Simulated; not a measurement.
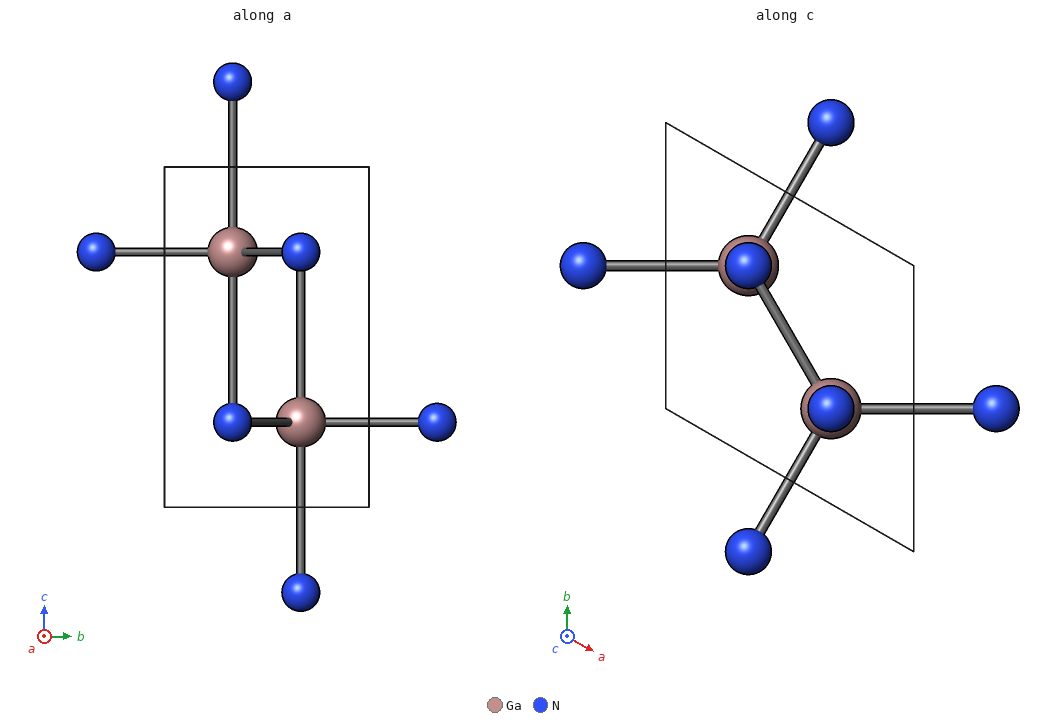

The figure gives a ball-and-stick picture of the atoms, viewed along the a axis and along the c axis. The edges of the conventional unit cell are marked. Some neighbours outside the box are added.

GaN, space group P6_3/mmc (No. 194), a = 3.30 Å, b = 3.30 Å, c = 4.76 Å, α = 90.00°, β = 90.00°, γ = 120.00°.

Electronic-structure method: G0W0 on PBE, plane waves, PAW. Parameters: a cutoff energy of 420 eV, Brillouin-zone sampling on a 6×6×4 mesh, no spin polarisation.

**How large a gap does the method give, if there is one?**

A semiconductor with a GW gap of 2.35 eV on the k-mesh; by the Kohn–Sham levels that the GW step starts from, with a gap of 1.46 eV, direct.

The structure was taken from a structure type filled with these elements by a generator (whether the compound takes this form wasn't checked). Earlier steps of the study may have refined or changed the cell and positions. A calculation with the program used it as input.

Cost: the run behind this (4 atoms in its input) took 15 min on 2 threads of Arm Neoverse N1, with a peak memory of 0.9 GiB. The host was shared with other jobs. The program was a development build.
